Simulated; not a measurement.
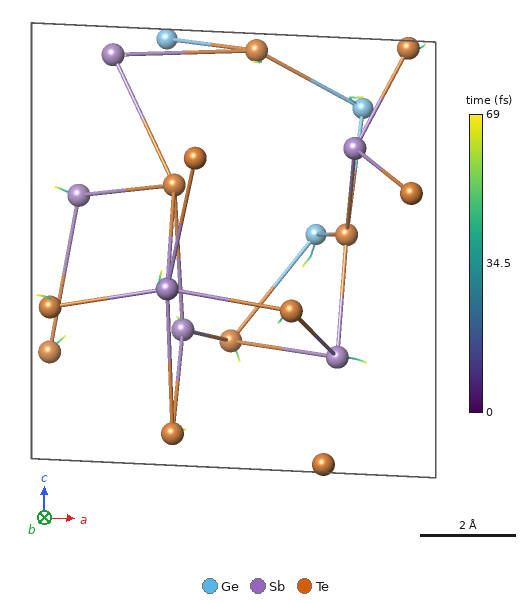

First-principles dynamics of an amorphous cell of composition GeSb₂Te₄ (21 atoms in the cell), 69 fs long. Lines trace each atom's path, coloured by time; spheres stand at the starting positions. Seen along the b axis in the simulation cell.

Method: DFT PBE, scalar-relativistic, plane waves, PAW. Settings: plane-wave cutoff 420 eV; k-point mesh 1 × 1 × 1; Fermi-Dirac smearing 0.19 eV; volume 1.04 times that of the reference cell; set temperature 2200 K; time step 3 fs.

What do the traces tell about the motion?

In the second half of the run the atoms are, in the root-mean-square, this far from where they began (common drift taken out): Ge 0.41 Å, Sb 0.36 Å, Te 0.30 Å. The run lasts only 69 fs, too short to tell vibration from diffusion.

Cost: 5.4 min on 2 threads of Intel(R) Xeon(R) Processor @ 2.50GHz (Skylake/Cascade Lake), with other jobs on the host, peak memory 1.2 GiB.
